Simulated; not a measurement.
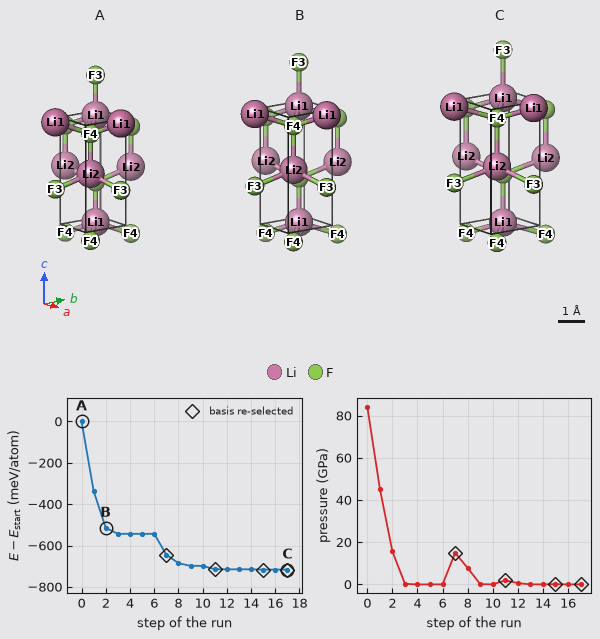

Frames of a relaxation of solid LiF (built on the wurtzite type), marked on the history of the run. Style: ball-and-stick. Shown: the cell of the calculation, slightly off an axis.

Method: DFT, PBE, plane waves, PAW. Set-up: plane-wave cutoff 420 eV; k-point mesh 12 × 12 × 6; occupations fermi dirac; smearing width 0.02 eV; no spin polarisation; cell and atoms relaxed; force threshold 0.005 eV/Å.

What happens along the run?

Answer. The energy falls by 716 meV per atom in 13 accepted moves (17 points after the start). The largest force component goes from 0.068 to under 0.0001 eV/Å. The pressure goes from 84.28 to 0.00 GPa. The SCF was repeated 4 times at an unchanged geometry on a basis and grid sized afresh for the cell, which shifted the energy by 101 meV per atom at most. The largest moves relative to the cell, 0.029 Å, are those of Li1, Li2, F3 and F4. F4 goes along +c. Largest moves by element: F 0.029 Å, Li 0.029 Å. The volume changes by +70.7 %, with a = b 2.580 → 3.124 Å (+21.1 %), c 4.213 → 4.904 Å (+16.4 %). Some distances before and after: Li1–F3 1.580 → 1.897 Å, Li1–F4 1.580 → 1.887 Å. Bond angles that change, for instance: F3–Li1–F4 109.5° → 107.1°, Li1–F3–Li2 109.5° → 107.1°, F4–Li1–F4 109.5° → 111.7°. The space group stays P6_3mc (No. 186). Cost: 26 s on 2 threads of Arm Neoverse V2 (shared host), peak memory 0.34 GiB. Energy changes below include the shifts from bases selected anew. From step 0 to 2: volume +30.3 %, energy −515 meV per atom. From step 2 to 17: Li and F atoms move most (0.02 Å), volume +31.0 %, energy −202 meV per atom.

```
step  E − E(0), meV/atom  largest force component, eV/Å  pressure, GPa  volume, Å³/atom                      note
   0                0.00                         0.0677          84.28            6.073                          
   1             -337.37                         0.0852          45.40            6.935                          
   2             -514.80                         0.0478          15.65            7.912                          
   3             -543.36                         0.0331           0.27            8.545                          
   4             -543.34                         0.0257          -0.02            8.558                          
   5             -543.38                         0.0113           0.01            8.556                          
   6             -543.39                         0.0002           0.00            8.556                          
   7             -644.13                         0.0042          14.94            8.556  same geometry, new basis
   8             -685.41                         0.0037           7.79            9.192                          
   9             -698.31                         0.0095           0.12           10.001                          
  10             -698.20                         0.0022           0.00           10.016                          
  11             -714.34                         0.0022           1.94           10.016  same geometry, new basis
  12             -715.25                         0.0007           0.62           10.238                          
  13             -714.96                         0.0008           0.01           10.346                          
  14             -714.95                         0.0005           0.01           10.348                          
  15             -716.47                         0.0005           0.10           10.348  same geometry, new basis
  16             -716.41                         0.0001           0.00           10.366                          
  17             -716.48                         0.0001           0.00           10.366  same geometry, new basis
```
